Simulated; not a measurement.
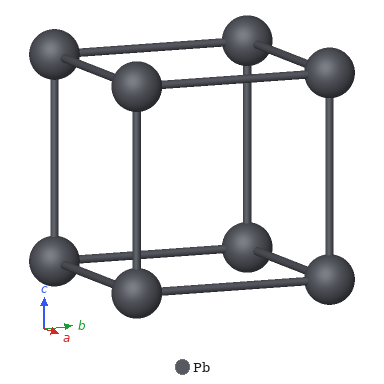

System: Pb, space group Pm-3m (No. 221). The picture shows the conventional cell.

The given structure:
```xyz
1
Lattice="3.2559 0.0000 0.0000 0.0000 3.2559 0.0000 0.0000 0.0000 3.2559" Properties=species:S:1:pos:R:3 pbc="T T T"
Pb    0.0000    0.0000    0.0000
```

One of the inputs:
```
crystal:
  lattice:
    - [3.255943894, 0.0, 0.0]
    - [0.0, 3.255943894, 0.0]
    - [0.0, 0.0, 3.255943894]
  atoms:
    - { symbol: Pb, position: [0.0, 0.0, 0.0] }
kpoints:
  mp_grid: { grid: [11, 11, 11] }
  band_path:
    path:
      - [0.0, 0.0, 0.0]
      - [0.0, 0.5, 0.0]
      - [0.5, 0.5, 0.0]
      - [0.0, 0.0, 0.0]
      - [0.5, 0.5, 0.5]
      - [0.0, 0.5, 0.0]
      - [0.5, 0.5, 0.5]
      - [0.5, 0.5, 0.0]
    npoints: 8
scf:
  occupations: { method: fermi_dirac, width: 0.08 }
hamiltonian:
  xc: pbe
  pseudopotentials: { kind: all_electron, lapw: { basis_error: 0.001 } }
output:
  forces: true
  stress: true
  eigenvalues: true
  fatbands: true
  populations: true
  dos: { projected: true, de: 0.2, e_range: [-14, 8] }
```

Method: periodic Kohn-Sham DFT of a crystal at fixed atoms, scaled to the stated factor times the given cell; pressure positive in compression, energy less spherical unpolarised free atoms. Level: PBE, no spin-orbit coupling.

- method: all-electron LAPW
- relativity: scalar
- k mesh: 11×11×11
- occupations: Fermi–Dirac
- smearing width: 0.08 eV
- basis error target: 1 (meV/atom)
- nucleus: Gaussian

V(given) is 34.52 Å³/atom.

What does the calculation give for the energy less free atoms and pressure against V/V(given)? The V/V(given) takes the values 0.950, 0.975, 1.000, 1.025, 1.050.

A third-order Birch–Murnaghan fit gives V0 = 34.50 Å³/atom, B0 = 35.3 GPa and B′ = 4.9. The energy less free atoms is −3.3582 eV/atom at V/V(given) 0.950 and −3.3596 eV/atom at 1.050; the lowest computed point is at V/V(given) 1.000 (−3.3684 eV/atom), and no other minimum shows among the points. The pressure falls from 2.020 GPa at V/V(given) 0.950 to −1.544 GPa at 1.050, and changes sign near 0.999.

| V/V(given) | energy less free atoms (eV/atom) | pressure (GPa) |
| --- | --- | --- |
| 0.950 | −3.3582 | 2.020 |
| 0.975 | −3.3661 | 0.924 |
| 1.000 | −3.3684 | −0.022 |
| 1.025 | −3.3661 | −0.839 |
| 1.050 | −3.3596 | −1.544 |

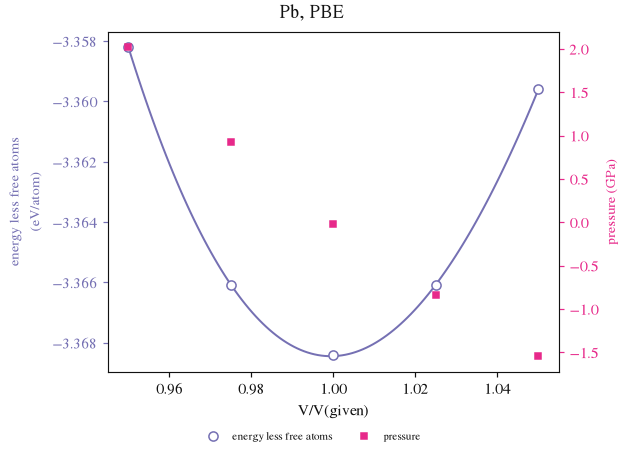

Note: no spin-orbit coupling on heavy atoms.

Timing: 5 timed runs behind this took 3.8 to 6.4 s of wall time each (median 4.2 s), on one thread (processor not recorded). The program was a development build.
